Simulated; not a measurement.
GeSe

Input file:

```
crystal:
  lattice:
    - [0.0609963252, 2.8108905625, 2.8108905625]
    - [2.8108905625, 0.0609963252, 2.8108905625]
    - [2.8718868877, 2.8718868877, 0.0]
  atoms:
    - { symbol: Ge, position: [0.0, 0.0, 0.0] }
    - { symbol: Se, position: [0.5, 0.5, 0.5] }
kpoints:
  mp_grid: { grid: [8, 8, 8] }
  band_path:
    path:
      - [0.0, 0.0, 0.0]
      - [0.5, 0.0, 0.5]
      - [0.625, 0.25, 0.625]
      - [0.375, 0.375, 0.75]
      - [0.5, 0.5, 0.5]
      - [0.5, 0.25, 0.75]
    npoints: 1
hamiltonian:
  xc: pbe
scf:
  occupations: { method: fermi_dirac, width: 0.02 }
  n_extra_bands: 4
output:
  forces: true
  stress: true
  eigenvalues: true
  write_density: true
  write_potential: true
  elf: true
  volumetric_format: npy
```

Launched as:

```sh
dft run input.yaml --threads 4 --pin off --max-ram 3686MiB --backend cpu --events-out ev --progress --plain --runs-dir out
```

Below, planes, directions and counts refer to the conventional cell (a = 3.89 Å, b = 4.06 Å, c = 5.62 Å, α = 90.00°, β = 90.00°, γ = 90.00°).

Space group Immm; started from the rocksalt prototype, which need not be the ambient phase; changed on purpose from its base cell (shear xy strain +4.3%).

These are results of DFT, PBE, plane waves, PAW, not measurements.

Core electrons are frozen (PAW), and the valence fields are smoothed inside the atomic spheres.

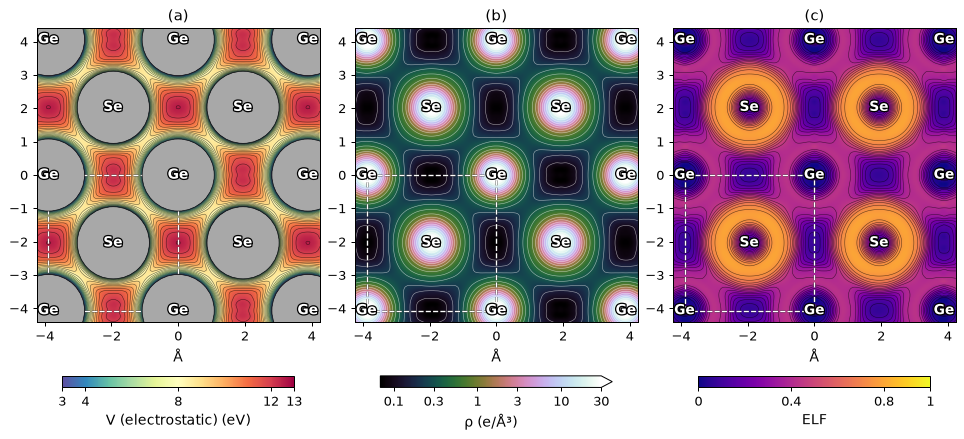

Figure 1. (a) electrostatic potential (local pseudopotential plus Hartree) felt by an electron; (b) valence electron density; (c) ELF on the (001) plane of the conventional cell. Grey discs cover the atomic cores in the potential map.

**Interpret the plot.**

The section cuts through Ge and Se sites.
Ge–Se (2.81 Å): the density is about 0.28 e/Å³ at the midpoint; the ELF is about 0.50 at the midpoint.
Between the atoms the lowest density in this plane is 0.07 e/Å³.
Outside the cores the potential energy rises away from the atoms and is highest about 1.9 Å from the nearest atoms; its zero is arbitrary.

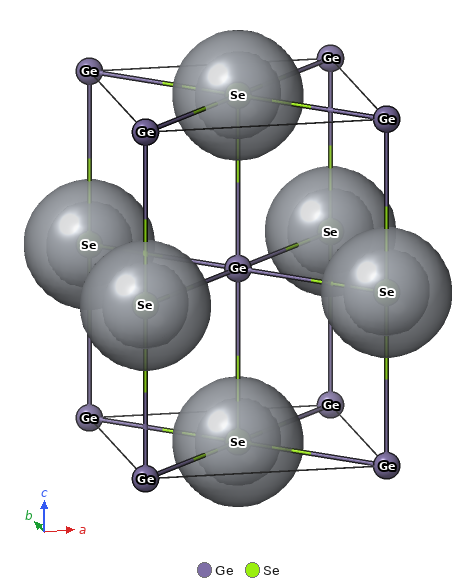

Figure 2. Isosurface of the ELF at 0.75 (grey), seen slightly off an axis. Core shells and regions of very low density are left out. Sticks mark near contacts.

**Where are the electrons localised?**

At this value the surface marks out two regions wrapped around Se (the valence shell of each), counted in one cell of 4 atoms. Regions shared between cells count once.

Run time: the PBE single point behind this (2 atoms in its input) needed 2.1 s of wall time on 4 threads (processor not recorded). The program was a development build.
